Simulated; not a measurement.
Structure data:

```
Al P
1.0
     3.83252    0.00000    0.00000
     0.00000    3.83252    0.00000
     0.00000    0.00000    5.58260
Al P
2 2
Cartesian
  0.0000 0.0000 0.0000
  1.9163 1.9163 2.7913
  1.9163 0.0000 1.3957
  0.0000 1.9163 4.1870
```

Question: What does this file describe?

Answer: It has the composition AlP. The atoms follow space group I-4m2 (No. 119); the Bravais lattice is body-centred tetragonal. In the cell are 2 Al, 2 P, which makes 2 formula units. The polyhedra are AlP4 tetrahedra; they share corners. Al is surrounded by four P in a tetrahedral arrangement at 2.37 Å. The coordination shell of P holds four Al in a tetrahedral arrangement at 2.37 Å. The bonds build a three-dimensional framework.

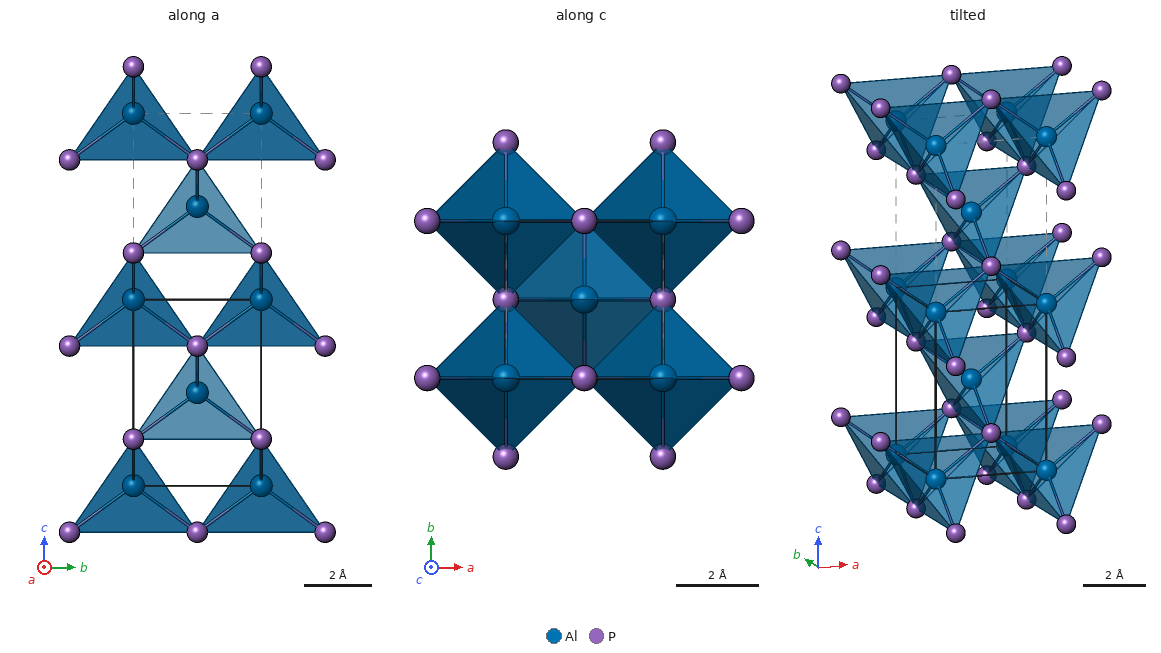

Polyhedral drawing of the structure, looking along the a axis, along the c axis and slightly off an axis. Shown are 1×1×2 repeats of the conventional unit cell, one of them outlined in solid lines. Some atoms of the next cells are drawn as well.

Its origin is a structure as deposited in the Crystallography Open Database. The cell was then strained or its atoms displaced on purpose. The atoms were relaxed in a fixed cell with the program, DFT, PBE, plane-wave PAW, scalar-relativistic.

Timing: the run behind this (2 atoms in its input) took 17 s on one thread of Intel Xeon Platinum 8259CL (Skylake/Cascade Lake), with a peak memory of 0.51 GiB. Command: `dft run input.yaml --threads 1 --pin off --max-ram 3072MiB --backend cpu --events-out ev --progress --plain --runs-dir out`. The host was shared, and the program was a development build.
